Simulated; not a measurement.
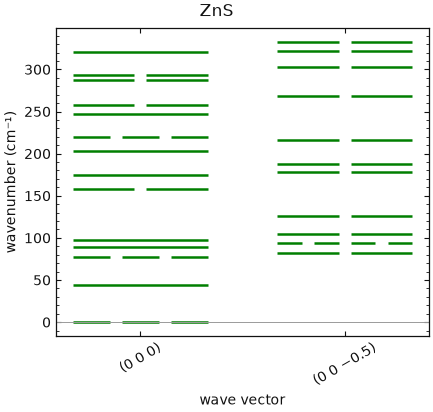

The picture above shows the phonon frequencies at several wave vectors (in fractions of the reciprocal vectors of the given cell) for ZnS, space group P4_12_12 (No. 92) (cell built by us, not taken from a database). Imaginary frequencies are drawn as negative.

The given structure:
```yaml
crystal:
  lattice:
    - [6.60714, 0.00000, 0.00000]
    - [0.00000, 6.60714, 0.00000]
    - [0.00000, 0.00000, 3.64558]
  atoms:
    - { symbol: Zn, position: [0.66904, 0.66904, 0.50000] }
    - { symbol: Zn, position: [0.16904, 0.83096, 0.25000] }
    - { symbol: Zn, position: [0.33096, 0.33096, 0.00000] }
    - { symbol: Zn, position: [0.83096, 0.16904, 0.75000] }
    - { symbol: S, position: [0.83100, 0.83100, 0.00000] }
    - { symbol: S, position: [0.33100, 0.66900, 0.75000] }
    - { symbol: S, position: [0.16900, 0.16900, 0.50000] }
    - { symbol: S, position: [0.66900, 0.33100, 0.25000] }
```

How it was computed, with an electronic-structure code: harmonic phonon frequencies at the irreducible points of a q mesh with atoms at rest in the given cell, q in fractions of the reciprocal cell vectors, no long-range term at q = 0, imaginary frequencies are negative, the first points where there are many; plane waves with PAW datasets. Level: PBE, no spin polarisation.

- wave cutoff: 420 eV
- k mesh: 4×4×8
- occupations: fixed
- pressure: 0 GPa
- phonon method: linear response
- q mesh: 1×1×2

### Is the structure dynamically stable by these modes?

No frequency is imaginary, so the structure is stable to these displacements at the wave vectors computed.

### What is the highest frequency?

The highest mode among the wave vectors computed lies at 332.1 cm⁻¹, at (0 0 −0.5) (at the zone centre itself the field of polar modes is left out).

Note: response not fully shown to be converged on the k mesh.

The computed values:

```
        at  frequency (cm⁻¹)
   (0 0 0)               0.0
   (0 0 0)               0.0
   (0 0 0)               0.0
   (0 0 0)              43.6
   (0 0 0)              77.3
   (0 0 0)              79.2
   (0 0 0)              79.2
   (0 0 0)              89.5
   (0 0 0)              97.8
   (0 0 0)             158.0
   (0 0 0)             158.0
   (0 0 0)             174.9
   (0 0 0)             203.2
   (0 0 0)             219.5
   (0 0 0)             221.8
   (0 0 0)             221.8
   (0 0 0)             246.5
   (0 0 0)             257.7
   (0 0 0)             257.7
   (0 0 0)             287.5
   (0 0 0)             288.0
   (0 0 0)             292.9
   (0 0 0)             292.9
   (0 0 0)             321.2
(0 0 -0.5)              82.3
(0 0 -0.5)              82.3
(0 0 -0.5)              94.2
(0 0 -0.5)              94.2
(0 0 -0.5)              97.1
(0 0 -0.5)              97.1
(0 0 -0.5)             105.0
(0 0 -0.5)             105.0
(0 0 -0.5)             125.4
(0 0 -0.5)             125.4
(0 0 -0.5)             178.8
(0 0 -0.5)             178.8
(0 0 -0.5)             187.9
(0 0 -0.5)             187.9
(0 0 -0.5)             216.2
(0 0 -0.5)             216.2
(0 0 -0.5)             267.9
(0 0 -0.5)             267.9
(0 0 -0.5)             302.6
(0 0 -0.5)             302.6
(0 0 -0.5)             321.3
(0 0 -0.5)             321.3
(0 0 -0.5)             332.1
(0 0 -0.5)             332.1
```

Time and hardware: the PBE phonon run behind this needed 23 min of wall time on one thread of Arm Neoverse V1, with a peak memory of 2.1 GiB. Launch command: `dft run input.yaml --threads 1 --pin off --max-ram 2560MiB --backend cpu --events-out ev --progress --plain --runs-dir out`. The host was shared with other jobs. The program was a development build.
